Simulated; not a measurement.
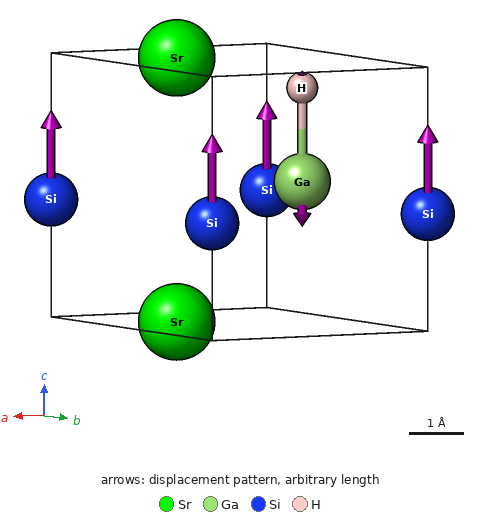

One vibrational mode of solid SrGaSiH (a generated structure) at the zone centre. Displacements are drawn as purple arrows; their common scale and sign are arbitrary. Style: ball-and-stick. Shown: the cell of the calculation, from a free direction. Only the shorter bonds are drawn.

These are results of DFT PBE, scalar-relativistic, plane waves, PAW, not measurements. Settings: plane-wave cutoff 420 eV; k-point mesh 12 × 12 × 8; occupations fixed; no spin polarisation.

Frequencies are those without the non-analytic (LO–TO) term.

> What mode is this, and where does it lie in the spectrum?

This is the A₁ mode at 195 cm⁻¹, optical level 3 of 6, counted from below, infrared- and Raman-active by symmetry. The Si and H sublattices move against the Ga and Sr sublattices, along c; the kinetic energy is shared as Si 77 %, Ga 22 %, Sr 1 %. Its infrared intensity is 4.7 (D/Å)²/amu.

The PBE phonon run behind this needed 42 min of wall time on one thread of Intel Xeon at 2.7 GHz, with a peak memory of 1.9 GiB. The host was shared with other jobs. The program was a development build.
